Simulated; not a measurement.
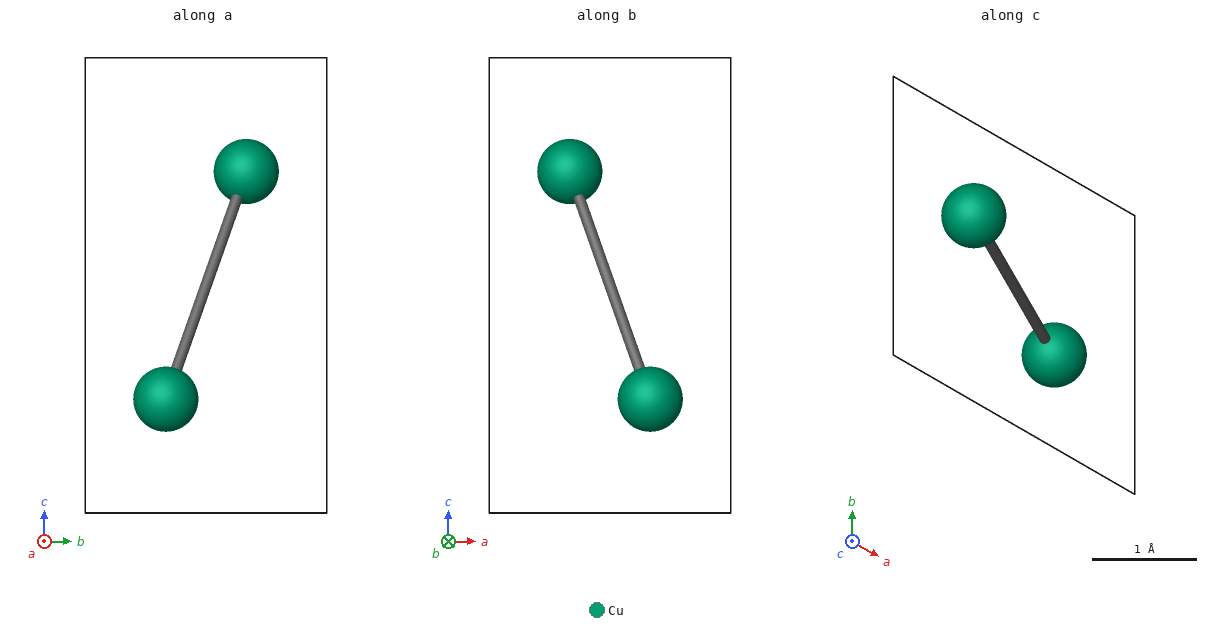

We look at a ball-and-stick model of the crystal along the a axis, along the b axis and along the c axis. The lines enclose the conventional unit cell; boundary atoms appear with their images.

Lattice parameters: a = 2.6989 Å, b = 2.6989 Å, c = 4.4098 Å, α = 90.000°, β = 90.000°, γ = 120.000°.

### Put the structure into a CIF in P1 with every atom of the cell.

```cif
data_structure
_symmetry_space_group_name_H-M 'P 1'
_symmetry_Int_Tables_number 1
_cell_length_a 2.6989
_cell_length_b 2.6989
_cell_length_c 4.4098
_cell_angle_alpha 90.000
_cell_angle_beta 90.000
_cell_angle_gamma 120.000
_cell_volume 27.82
loop_
_atom_site_label
_atom_site_type_symbol
_atom_site_fract_x
_atom_site_fract_y
_atom_site_fract_z
_atom_site_occupancy
Cu1 Cu 0.3333 0.6667 0.7500 1
Cu2 Cu 0.6667 0.3333 0.2500 1
```

Starting structure: a structure type filled with this element by a generator (whether the element takes this form wasn't checked). Earlier steps of the study may have refined or changed the cell and positions. It was the input of a calculation with the program.

At this level of theory the cell isn't at rest (stretched, at -10 GPa), so its distances can differ from those at equilibrium, the more so the softer the solid.

Timing: the RPBE equation of state behind this (2 atoms in its input) took 8.3 s of wall time on 2 threads of Intel Xeon 6975P-C (Granite Rapids). Command: `dft run input.yaml --threads 2 --pin off --max-ram 5120MiB --backend cpu --events-out ev --progress --plain --runs-dir out`. The host was shared, and the program was a development build.
